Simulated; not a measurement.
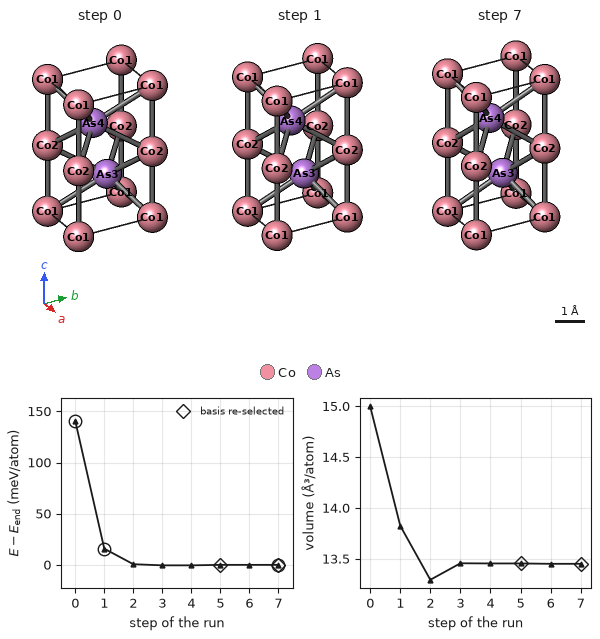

Frames of a relaxation of a crystal of CoAs (a generated structure, set up in P6_3/mmc), marked on the history of the run. The picture is a ball-and-stick view of the cell of the calculation, reduced to other axes, seen slightly off an axis. Lengths and directions refer to the drawn axes.

These are results of DFT, PAW plane waves, r2SCAN, not measurements.

Input
```yaml
crystal:
  lattice:
    - [1.899455, 3.289949, 0.0]
    - [-1.899455, 3.289949, 0.0]
    - [0.0, 0.0, 4.8001]
  atoms:
    - { symbol: Co, position: [0.0, 0.0, 0.0] }
    - { symbol: Co, position: [0.0, 0.0, 0.5] }
    - { symbol: As, position: [0.33333, 0.33334, 0.25] }
    - { symbol: As, position: [0.66666, 0.66667, 0.75] }
  symmetry: { tolerance: 0.0003 }
kpoints:
  mp_grid: { grid: [6, 6, 4], shift: [0, 0, 0] }
magnetization:
  spin_polarized: false
scf:
  occupations: { method: gaussian, width: 0.0417 }
hamiltonian:
  pseudopotentials: { kind: paw }
  xc: r2scan
basis:
  ecutwfc: 500
output:
  forces: true
  stress: true
  eigenvalues: true
relax:
  max_steps: 40
  cell: {}
```

Run as
```bash
dft run input.yaml --threads 1 --pin off --max-ram 2560MiB --backend cpu --events-out ev --progress --plain --runs-dir out
```

What happens along the run?

Answer. No atom moves by more than 0.005 Å relative to the cell. Cell: a = b 3.799 → 3.524 Å (−7.2 %), c 4.800 → 5.004 Å (+4.2 %). Volume −10.3 %. Near-neighbour distances that change, for instance: Co1–As3 2.500 → 2.388 Å, Co1–Co2 2.400 → 2.502 Å. Among the angles between lasting bonds that change: Co1–As3–Co2 57.4° → 63.2°, Co1–As3–Co1 98.9° → 95.1°. The space group stays P6_3/mmc (No. 194). The energy falls by 141 meV per atom in 5 accepted moves (7 points after the start). All forces vanish by symmetry, so only the cell relaxes. The pressure goes from −13.53 to 0.00 GPa. At 2 points the geometry stayed and the basis and grid were re-selected for the new cell (energy shift of 0.5 meV per atom at most each time). Cost: 48 s on 1 thread of Arm Neoverse V2 (shared host), peak memory 0.51 GiB. Energy changes below include the shifts from bases selected anew. From step 0 to 1: volume −7.8 %, energy −125 meV per atom. From step 1 to 7: volume −2.7 %, energy −15.8 meV per atom.

```csv
step,"E − E(0), meV/atom","pressure, GPa","volume, Å³/atom",note
0,0.00,-13.53,14.998,
1,-124.86,-4.18,13.825,
2,-140.05,2.15,13.294,
3,-141.17,-0.02,13.457,
4,-141.18,0.01,13.455,
5,-140.70,-0.05,13.455,"same geometry, new basis"
6,-140.70,0.00,13.451,
7,-140.70,0.00,13.451,"same geometry, new basis"
```
